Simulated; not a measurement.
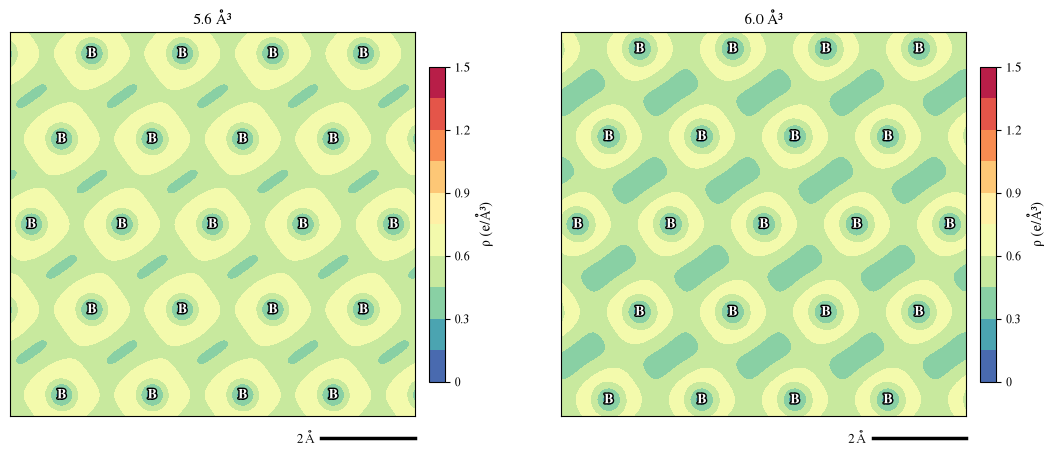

B. The valence pseudo-density of cells scaled evenly to different volumes (given per atom above each panel), on the (11̄0) plane of each (indices in the axes of the cell below), at one length scale and on one colour scale.

A generated structure, not necessarily the stable one; computed without spin polarisation.

Method: DFT, r2SCAN, plane waves (500 eV) with PAW, scalar-relativistic.

The density is the valence pseudo-density of a PAW calculation; it isn't the true density close to the nuclei.

The largest cell:

```cif
data_structure
_symmetry_space_group_name_H-M 'P 1'
_symmetry_Int_Tables_number 1
_cell_length_a 1.9875
_cell_length_b 1.9875
_cell_length_c 1.9875
_cell_angle_alpha 109.471
_cell_angle_beta 109.471
_cell_angle_gamma 109.471
_cell_volume 6.04
loop_
_atom_site_label
_atom_site_type_symbol
_atom_site_fract_x
_atom_site_fract_y
_atom_site_fract_z
_atom_site_occupancy
B1 B 0.00000 0.00000 0.00000 1
```

| volume (Å³/atom) | B–B contact in the plane (Å) | ρ at its midpoint (e/Å³) | 
| --- | --- | --- |
| 5.56 | 1.933 | 0.572 | 
| 5.80 | 1.961 | ? | 
| 6.04 | 1.987 | 0.523 | 

What values belong in the row with question marks?

Over the known rows ln ρ falls by 1.66 per Å of B–B distance (the line through the two), which gives 0.546 e/Å³ at 1.961 Å; the calculation gives 0.546 e/Å³.

Run times: 3 timed runs behind this took 3.3 to 9.6 s of wall time each, on one thread of Intel Xeon Platinum 8259CL (Skylake/Cascade Lake). Launch command: `dft run input.yaml --threads 1 --pin off --max-ram 3584MiB --backend cpu --events-out ev --progress --plain --runs-dir out`. The hosts were shared, and the program was a development build.
